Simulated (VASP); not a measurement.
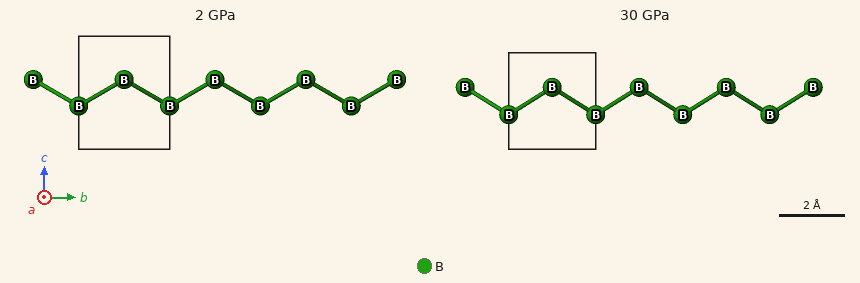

Solid B (a generated structure, set up in Pmmn), relaxed (cell and atoms) at several target pressures. The picture shows the first and the last member. The picture is a ball-and-stick view of the cell of the calculation, repeated 1 × 3 × 1 with one cell outlined, seen along the a axis.

Computed with VASP 6.6.1: LDA, VASP PAW LDA potentials, recommended. (plane-wave cutoff 600 eV; k-point mesh 16 × 9 × 7; occupations fermi-dirac; smearing width 0.05 eV; no spin polarisation)

| pressure (GPa) | volume (Å³/atom) | a (Å) | b (Å) | c (Å) |
| --- | --- | --- | --- | --- |
| 2 | 7.964 | 1.614 | 2.813 | 3.508 |
| 5 | 7.697 | 1.609 | 2.797 | 3.420 |
| 10 | ? | ? | ? | ? |
| 20 | 6.769 | 1.597 | 2.727 | 3.109 |
| 30 | 6.402 | 1.586 | 2.694 | 2.997 |

Q: Estimate the missing row from the others, and compare with the calculation.

A: A parabola through three neighbouring rows (2, 5, 20) gives, with Lagrange weights, (−0.9259)(7.964) + (1.7778)(7.697) + (0.1481)(6.769) = 7.312 Å³/atom. The calculation gives 7.330 Å³/atom (a = 1.603 Å, b = 2.767 Å, c = 3.305 Å). The estimate is 0.018 Å³/atom too low. From the first member to the last: B–B 1.816 → 1.777 Å, B–B 1.614 → 1.586 Å.

The whole series:

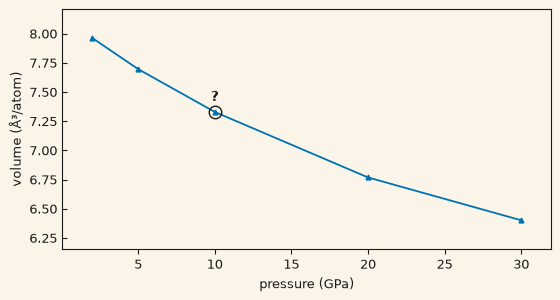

Cost: 5 timed runs behind this (LDA cell relaxation; inputs of 2 atoms) took 96 s to 2.1 min of wall time each (median 1.7 min), on one MPI rank of AMD EPYC 7R13 (Zen 3). Launch command: `mpirun -np 1 vasp_std > vasp.out`. The hosts were shared, so the times are rough.
